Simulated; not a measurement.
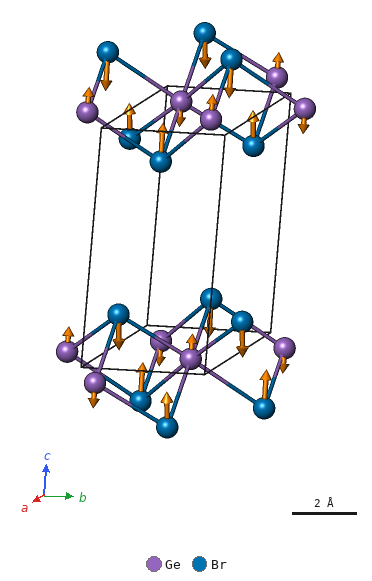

One vibrational mode of crystalline GeBr2 (a generated structure) at the zone centre. Displacements are drawn as orange arrows; their common scale and sign are arbitrary. A ball-and-stick model of the cell of the calculation, seen slightly off an axis.

Theory: DFT PBE, scalar-relativistic, plane waves, PAW.

The input:
```yaml
crystal:
  lattice:
    - [7.1431103993, 0.0, -0.3371559061]
    - [0.0, 4.067019675, 0.0]
    - [-1.8535823717, 0.0, 7.3621613064]
  atoms:
    - { symbol: Ge, position: [0.2530768093, 0.25, 0.9864293028] }
    - { symbol: Ge, position: [0.7469231907, 0.75, 0.0135706972] }
    - { symbol: Br, position: [0.4996589475, 0.25, 0.7791384801] }
    - { symbol: Br, position: [0.9690128206, 0.25, 0.2223045791] }
    - { symbol: Br, position: [0.5003410525, 0.75, 0.2208615199] }
    - { symbol: Br, position: [0.0309871794, 0.75, 0.7776954209] }
basis:
  ecutwfc: 420
kpoints:
  mp_grid: { grid: [4, 8, 4] }
hamiltonian:
  xc: pbe
scf:
  occupations: { method: fixed }
output:
  eigenvalues: true
phonons:
  method: dfpt
  dielectric: true
  rigid_motions: translations
  eigenvectors: true
  qmesh: [1, 2, 1]
  temperatures: { t_max: 1000, t_step: 100 }
  qpath:
    path:
      - [0.0, 0.0, 0.0]
      - [0.0, 0.5, 0.0]
      - [0.0, 0.5, 0.5]
      - [0.0, 0.0, 0.5]
      - [0.0, 0.0, 0.0]
      - [-0.5, 0.0, 0.5]
      - [-0.5, 0.5, 0.5]
      - [0.0, 0.5, 0.0]
      - [-0.5, 0.5, 0.0]
      - [-0.5, 0.0, 0.0]
      - [0.0, 0.0, 0.0]
    npoints: 8
```

Launched with:
```bash
dft run input.yaml --threads 4 --pin off --max-ram 8192MiB --backend cpu --events-out ev --progress --plain --runs-dir out
```

Frequencies are those without the non-analytic (LO–TO) term.

Question: Give the symmetry, activity and frequency of this mode.

Answer: This is the A_g mode at 3.94 THz, optical level 13 of 15, counted from below, Raman-active by symmetry. Atoms of one kind move against one another, with no net shift of any sublattice; the kinetic energy is shared as Br 87 %, Ge 13 %.

Limits of the set-up: without a dispersion correction the spacing of layers or molecules that only dispersion holds together is unreliable.

Timing: a run of the PBE phonon calculation behind this took 5.8 min on 4 threads of Arm Neoverse V2, with a peak memory of 2.4 GiB. The host was shared, and the program was a development build.
